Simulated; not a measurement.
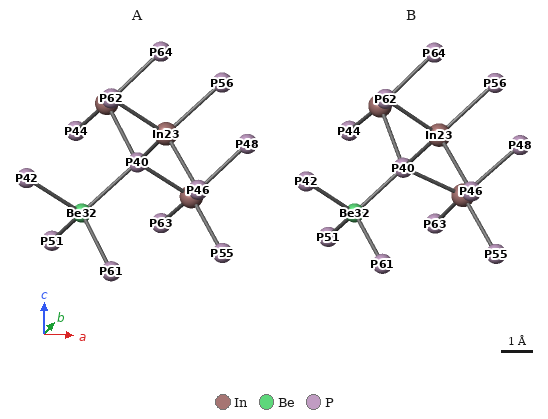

Two geometries of a defect cell of composition In31BeP32, drawn at one scale. One is the start of a relaxation, the other its converged end. Style: ball-and-stick. Shown: the atoms within 4.2 Å of the atom that moves most (axes of the cell of the calculation (origin shifted)), slightly off an axis.

Level of theory: DFT, PBEsol, PAW, plane waves. (plane-wave cutoff 420 eV; k-point mesh 1 × 1 × 1; mesh shifted by (0.25, 0.25, 0.25); collinear spin; atoms relaxed in a fixed cell; force threshold 0.03 eV/Å; at most 80 steps)

> Which geometry has the lower energy?

Structure B is the relaxed one. The energy falls by 1.463 eV per cell of the calculation in 4 geometry steps. The largest force component goes from 1.3 to 0.021 eV/Å. A P atom moves most: 0.33 Å along [−3 −2 −2]. Largest moves by element: P 0.33 Å, In 0.14 Å, Be 0.04 Å. The cell doesn't change. Near-neighbour distances that change, for instance: Be–P 2.571 → 2.244 Å, Be–P 2.537 → 2.238 Å, Be–P 2.522 → 2.246 Å, In–P 2.498 → 2.568 Å. Among the angles between lasting bonds that change: In–P–In 111.3° → 102.8°, P–In–P 109.0° → 117.3°, P–In–P 109.6° → 117.2°.

Cost: the PBEsol relaxation behind this (64 atoms in its input) took 13 s of wall time on one NVIDIA GB300 GPU, with 8 threads of Arm Neoverse V2. Launch command: `dft run in.yaml --threads 8 --pin off --max-ram 118750MiB --runs-dir r --events-out ev --progress --plain --backend cuda --devices 0,`. The host was shared, and the program was a development build.
